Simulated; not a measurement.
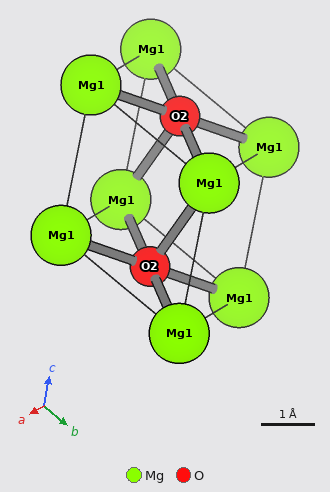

Fig. 1: The structure (ball-and-stick view of the reduced cell, seen slightly off an axis; atoms are numbered from 1 in the order of the input).

# What a change does: band-structure calculation on MgO

System: MgO (I4/mmm, 2 atoms in the cell).
Method of the first run: DFT, PBE, plane waves, PAW, no spin polarisation.

The structure was built on a prototype by a generator. The geometry comes from this level: r2SCAN (a point of a series of strains). Text and figures count atoms from 1; the logs count them from 0 in places.

Input file, the first run:
```yaml
crystal:
  lattice:
    - [0.0, 2.1021674166, 2.1021674166]
    - [2.1477844495, 0.0, 2.1021674166]
    - [2.1477844495, 2.1021674166, 0.0]
  atoms:
    - { symbol: Mg, position: [0.0, 0.0, 0.0] }
    - { symbol: O, position: [0.5, 0.5, 0.5] }
kpoints:
  mp_grid: { grid: [10, 10, 10] }
  band_path:
    path:
      - [0.0, 0.0, 0.0]
      - [0.5, 0.0, 0.5]
      - [0.625, 0.25, 0.625]
      - [0.375, 0.375, 0.75]
      - [0.5, 0.5, 0.5]
      - [0.5, 0.25, 0.75]
    npoints: 1
hamiltonian:
  xc: pbe
scf:
  occupations: { method: fermi_dirac, width: 0.02 }
  n_extra_bands: 4
output:
  forces: true
  stress: true
  eigenvalues: true
```

Command:
```bash
dft run input.yaml --threads 4 --pin off --max-ram 3686MiB --backend cpu --events-out ev --progress --plain --runs-dir out
```

Hardware: 4 threads of an x86-64 CPU, shared host.

Output, shortened to warnings, some set-up lines, iterations and results (the first run):
```
Basis set: ecut = 420 eV, 347 PW (Γ), exchange–correlation on 40×48×48 points (8 copies of the dense FFT grid, shifted against one another)
Symmetry: 16 space group operations
k-points: 102 of 1000
Initial density: superposition of atomic densities (neutral atoms: chi_scale 0, normalization atom), corrected by the library's trained network
[...]
SCF iter   1: F=—  HF=-2494.133292 eV  |F-HF|=—  |Δ(HF+E_count)|=         —  Δρ=6.01e-4  dr2=1.81e-5  ethr=1.77e-3  ⟨swp⟩=6.0  Hψ=7250  notcnv=0
SCF iter   2: F=—  HF=-2494.133842 eV  |F-HF|=—  |Δ(HF+E_count)|=   5.51e-4  Δρ=3.63e-4  dr2=1.03e-5  ethr=1.13e-7  ⟨swp⟩=2.9  Hψ=3340  notcnv=0
SCF iter   3: F=—  HF=-2494.133864 eV  |F-HF|=—  |Δ(HF+E_count)|=   2.17e-5  Δρ=2.00e-4  dr2=2.41e-6  ethr=6.45e-8  ⟨swp⟩=1.8  Hψ=1510  notcnv=0
SCF iter   4: F=—  HF=-2494.133881 eV  |F-HF|=—  |Δ(HF+E_count)|=   1.67e-5  Δρ=3.17e-5  dr2=1.05e-7  ethr=1.50e-8  ⟨swp⟩=2.0  Hψ=1632  notcnv=0
SCF iter   5: F=-2494.133881 eV  HF=-2494.133881 eV  |F-HF|=8.74e-9  |Δ(HF+E_count)|=   9.89e-9  Δρ=8.68e-6  dr2=9.45e-9  ethr=6.59e-10  ⟨swp⟩=2.3  Hψ=1546  notcnv=0
SCF iter   6: F=-2494.133881 eV  HF=-2494.133881 eV  |F-HF|=2.05e-9  |Δ(HF+E_count)|=   2.61e-9  Δρ=4.00e-6  dr2=2.21e-9  ethr=5.90e-11  ⟨swp⟩=2.0  Hψ=3790  notcnv=0
SCF 1 converged in 6 iterations: F = -2494.133881 eV  dr2 = 2.21e-9
NSCF: frozen V_eff on 6 k-points
SCF converged after 6 iterations
Free energy (F): -2494.133881 eV
Harris-Foulkes:  -2494.133881 eV  (|F-HF|=2.05e-9)
Internal energy: -2494.133881 eV  (E = F + TS)
E sigma→0 (E₀):  -2494.133881 eV
Fermi energy:    10.249019 eV
--- Per-component energies (eV) ---
  E_band       = -295.849497
  E_kinetic    = 255.406805
  E_local      = -1612.833886  (includes V_loc(G=0)·N_el)
  E_nonlocal   = 142.785437
  E_hartree    = 558.115563
  E_xc         = -105.150515
  E_vxc        = -134.740623  (∫ρ·V_xc dr)
  E_paw        = -450.115844  (= ΣΔE_a)
  E_vpaw       = -62.699874  (= ΣTr[D̂ρ^β])
  E_aug_tail   = 0.002482  (compensation charges beyond the density's cutoff)
  E_ewald      = -1282.343923
  E_smearing   = -0.000000  (= −TS)
  E_closure    = 0.000000  (closes the sum)
  Σ components = -2494.133881   (vs F -2494.133881, Δ=0.00e0)
--- Forces (eV/Å), atoms counted from 1 ---
  atom   1  Mg     0.00000000     0.00000000     0.00000000
  atom   2  O      0.00000000    -0.00000000    -0.00000000
  max |Σ_I F_I| component: 1.43e-30 eV/Å
--- Stress (GPa, compression-positive) ---
       -0.421110       0.000000       0.000000
        0.000000       3.557846       0.000000
        0.000000       0.000000       3.557846
  P = ⅓ Tr σ = 2.2315 GPa (22.315 kbar)
```

The input of the second run differs as follows (lines with − go, lines with + come):
```diff
-  xc: pbe
+  xc: r2scan
-  occupations: { method: fermi_dirac, width: 0.02 }
+  occupations: { method: fixed }
```

What does this change do to the results?

The total energies belong to different methods, so their difference says nothing on which is more stable or more accurate. The gap on the mesh goes from 4.56 to 5.44 eV. The pressure goes from 2.23 to −3.27 GPa. The functional changes from PBE to r2SCAN. The number of SCF iterations is the same. The default cutoff goes from 420 to 500 eV with the change. The plane waves at Γ go from 347 to 515.

Output, shortened to warnings, some set-up lines, iterations and results (the second run):
```
Basis set: ecut = 500 eV, 515 PW (Γ), exchange–correlation on 96×96×96 points (64 copies of the dense FFT grid, shifted against one another)
Symmetry: 16 space group operations
k-points: 102 of 1000
Initial density: superposition of atomic densities (neutral atoms: chi_scale 0, normalization atom), corrected by the library's trained network
[...]
SCF iter   1: F=—  HF=-2498.246143 eV  |F-HF|=—  |Δ(HF+E_count)|=         —  Δρ=9.90e-3  dr2=1.12e-2  dr2_τ=6.84e-2  ethr=1.77e-3  ⟨swp⟩=4.8  Hψ=6457  notcnv=0  defer=178
SCF iter   2: F=—  HF=-2498.327224 eV  |F-HF|=—  |Δ(HF+E_count)|=   8.11e-2  Δρ=4.77e-3  dr2=1.63e-3  dr2_τ=2.67e-4  ethr=6.97e-5  ⟨swp⟩=2.9  Hψ=3144  notcnv=0  defer=202
SCF iter   3: F=—  HF=-2498.327284 eV  |F-HF|=—  |Δ(HF+E_count)|=   6.01e-5  Δρ=1.02e-3  dr2=1.28e-4  dr2_τ=1.91e-5  ethr=1.02e-5  ⟨swp⟩=3.0  Hψ=1843  notcnv=0  defer=204
SCF iter   4: F=—  HF=-2498.327274 eV  |F-HF|=—  |Δ(HF+E_count)|=   9.93e-6  Δρ=3.93e-4  dr2=1.98e-5  dr2_τ=2.74e-6  ethr=8.02e-7  ⟨swp⟩=2.0  Hψ=1547  notcnv=0  defer=127
SCF iter   5: F=—  HF=-2498.327268 eV  |F-HF|=—  |Δ(HF+E_count)|=   5.91e-6  Δρ=2.89e-5  dr2=6.51e-8  dr2_τ=2.12e-8  ethr=1.23e-7  ⟨swp⟩=2.0  Hψ=1617  notcnv=0  defer=1
SCF iter   6: F=-2498.327268 eV  HF=-2498.327268 eV  |F-HF|=7.94e-10  |Δ(HF+E_count)|=   1.17e-7  Δρ=8.79e-6  dr2=2.92e-9  dr2_τ=1.09e-9  ethr=4.07e-10  ⟨swp⟩=4.2  Hψ=5964  …
SCF 1 converged in 6 iterations: F = -2498.327268 eV  dr2 = 2.92e-9
NSCF: frozen V_eff on 6 k-points
SCF converged after 6 iterations
Free energy (F): -2498.327268 eV
Harris-Foulkes:  -2498.327268 eV  (|F-HF|=7.94e-10)
Internal energy: -2498.327268 eV  (E = F + TS)
E sigma→0 (E₀):  -2498.327268 eV
Fermi energy:    7.553167 eV
--- Per-component energies (eV) ---
  E_band       = -315.666570
  E_kinetic    = 256.129087
  E_local      = -1615.415313  (includes V_loc(G=0)·N_el)
  E_nonlocal   = 142.501602
  E_hartree    = 559.967293
  E_xc         = -103.089126
  E_vxc        = -148.810655  (∫ρ·V_xc dr)
  E_paw        = -456.019803  (= ΣΔE_a)
  E_vpaw       = -79.656185  (= ΣTr[D̂ρ^β])
  E_aug_tail   = 0.001063  (compensation charges beyond the density's cutoff)
  E_vtau       = 9.649873  (kinetic-family band-sum trace: ∫τ·v_τ [+ j·A + Jᵃ·Aᵃ] dr)
  E_ewald      = -1282.343923
  E_core_change = -0.058149  (= ΣΔE_core)
  E_smearing   = -0.000000  (= −TS)
  E_closure    = 0.000000  (closes the sum)
  Σ components = -2498.327268   (vs F -2498.327268, Δ=0.00e0)
--- Forces (eV/Å), atoms counted from 1 ---
  atom   1  Mg     0.00000000     0.00000000     0.00000000
  atom   2  O      0.00000000     0.00000000     0.00000000
  max |Σ_I F_I| component: 9.86e-32 eV/Å
--- Stress (GPa, compression-positive) ---
       -5.893653       0.000000       0.000000
        0.000000      -1.954618       0.000000
        0.000000       0.000000      -1.954618
  P = ⅓ Tr σ = -3.2676 GPa (-32.676 kbar)
```

The two runs side by side:

| quantity | the first run | the second run |
| --- | --- | --- |
| outcome | converged | converged |
| free energy per atom (eV) | −1247.0669 | −1249.1636 |
| gap on the mesh (eV) | 4.56 | 5.44 |
| pressure (GPa) | 2.23 | −3.27 |
| largest force (eV/Å) | 0.000 | 0.000 |
| SCF iterations | 6 | 6 |
| irreducible k-points | 102 | 102 |
| plane waves at Γ | 347 | 515 |
| wall time (shared host) | 0.71 s | 1.3 s |
